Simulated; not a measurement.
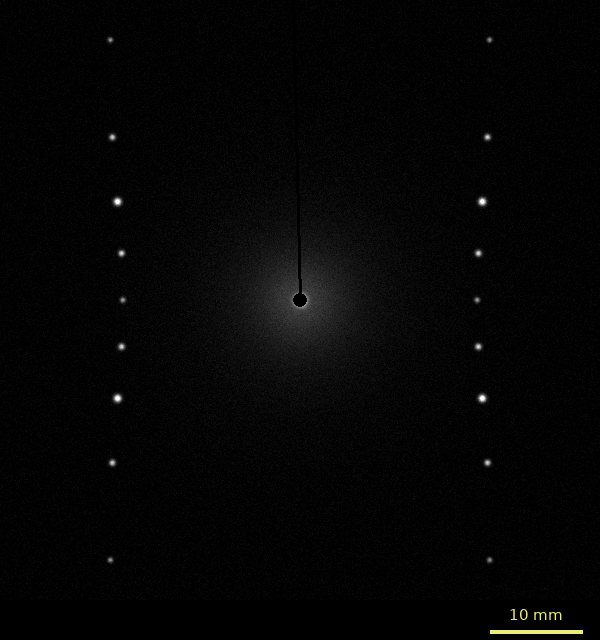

Simulated X-ray rotation photograph: Fe Kα radiation (λ = 1.9373 Å), cylindrical film of radius 28.65 mm unrolled, rotation axis vertical and normal to the beam, kinematic intensities without Lorentz or polarisation factors, the film spanning ±63° about the beam; spots down to d = 2.00 Å.

Measure the layer lines and find the identity period along the axis.

The first layer line lies 5.1 mm from the equator, so tan ν = 0.179, sin ν = 0.177 and the period is λ/sin ν = 10.98 Å. Further lines follow at 10.8, 17.9, 28.6 mm.

The crystal is Ce, space group P6_3/mmc (No. 194), a = 3.359 Å, c = 10.975 Å (hexagonal axes). Structure: coordinates from a relaxation at fixed volume with DFT r2SCAN, scalar-relativistic, plane waves, PAW; the starting structure was generated, so it need not be a known form of this composition.

About which axis was it rotated?

About [001], whose length in the conventional cell is 10.975 Å.

Cost: the r2SCAN fixed-volume relaxation behind this (4 atoms in its input) took 3.2 min of wall time on 4 threads (processor not recorded). The program was a development build.
